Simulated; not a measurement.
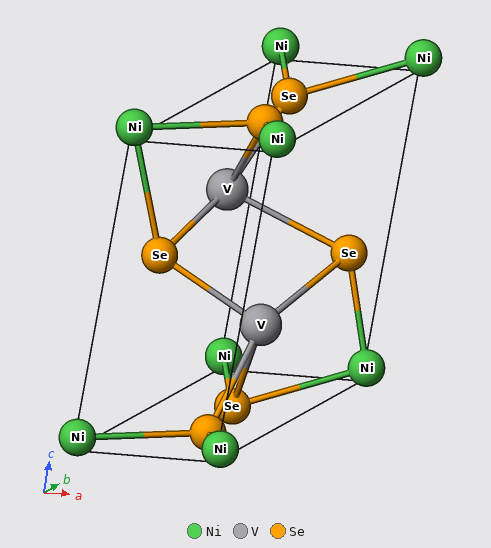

View slightly off an axis, drawn as a ball-and-stick model. The parallelepiped is the simulation cell.

```cif
data_structure
_symmetry_space_group_name_H-M 'P 1'
_symmetry_Int_Tables_number 1
_cell_length_a 3.3782
_cell_length_b 6.7321
_cell_length_c 6.0636
_cell_angle_alpha 64.373
_cell_angle_beta 90.683
_cell_angle_gamma 101.832
_cell_volume 121.23
loop_
_atom_site_label
_atom_site_type_symbol
_atom_site_fract_x
_atom_site_fract_y
_atom_site_fract_z
_atom_site_occupancy
Ni1 Ni 0.03457 0.98053 0.04847 1
V1 V 0.72766 0.45526 0.31366 1
V2 V 0.24146 0.54687 0.70794 1
Se1 Se 0.63588 0.30455 0.00196 1
Se2 Se 0.38425 0.73162 0.96611 1
Se3 Se 0.14094 0.23470 0.57364 1
Se4 Se 0.92228 0.81083 0.45952 1
```

The calculation used DFT, PAW plane waves, PBE+U, with plane-wave cutoff 420 eV, k-mesh 6×3×4, Fermi-Dirac smearing of 0.1 eV, U_eff = 1.14 eV on Ni d, U_eff = 5.54 eV on V d, collinear spins.

> Which sites are magnetic, and in what arrangement?

In the lowest state found: ferromagnetic (within this cell). Site moments: 2 V +1.9 to +2.3 μB and 1 Ni +0.7 μB. The net spin moment of the whole cell is 5.5 μB, including what lies between the atoms and on sites without an arrow.

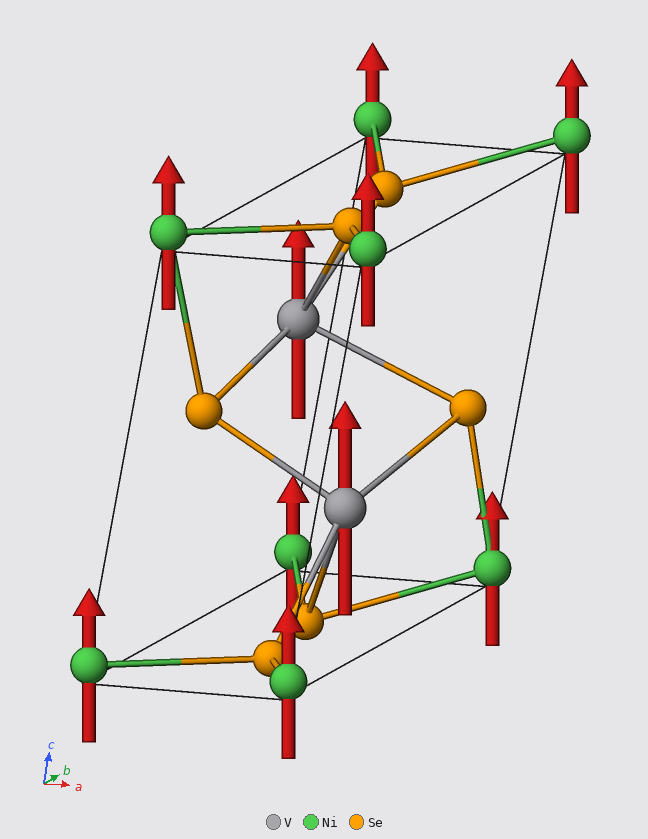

Arrows are the site magnetic moments above 0.25 μB (those induced on non-metal atoms are left out); longer means larger, and red and blue are up and down (without spin-orbit coupling the axis itself is arbitrary).

The structure is a known structure type with the cell strained and the atoms shaken on purpose; no relaxation was done. An electronic-structure calculation with the program was run on it.

At this level of theory the cell isn't at rest (compressed, at 20 GPa and force components up to 2.5 eV/Å), so its distances can differ from those at equilibrium, the more so the softer the solid, and its magnetic state may change on relaxation.

Cost: the run behind this (7 atoms in its input) took 3.2 min (wall time) on one thread (processor not recorded). The program was a development build.
